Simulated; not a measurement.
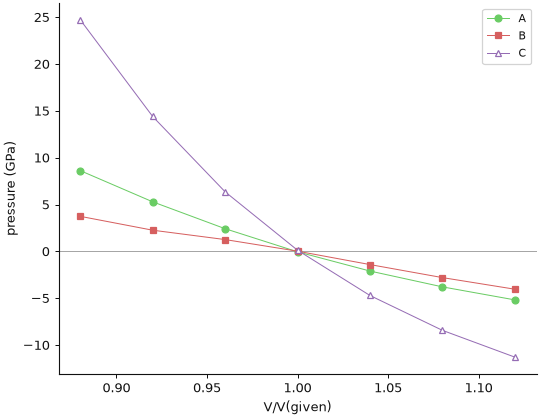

The plot gives the computed pressure against V/V(given), with one curve for each element, for Cr, Mn and Pd (all in space group Pm-3m (No. 221)). The labels are replaced by letters.

Calculation: plane-wave DFT, scalar-relativistic PAW made under PBE with cores redone for the functional, no dispersion; the given relaxed cell is scaled uniformly, energy at zero smearing counts from the unscaled cell, pressure at the given Fermi-Dirac smearing is positive in compression. Level: r2SCAN, spin-polarised.

- wave cutoff: 500 eV
- smearing width: 0.05 eV
- k mesh: 12×12×12

Which letter stands for which compound?

Answer. A: Cr; B: Mn; C: Pd.

Limits of the calculation: search for a lower magnetic state is off.

Cost: 21 timed runs behind this (r2SCAN equation of state; inputs of 2 atoms) took 16 to 35 s of wall time each (median 27 s), on one thread of Intel Xeon Platinum 8259CL (Skylake/Cascade Lake). The hosts were shared, and the program was a development build.
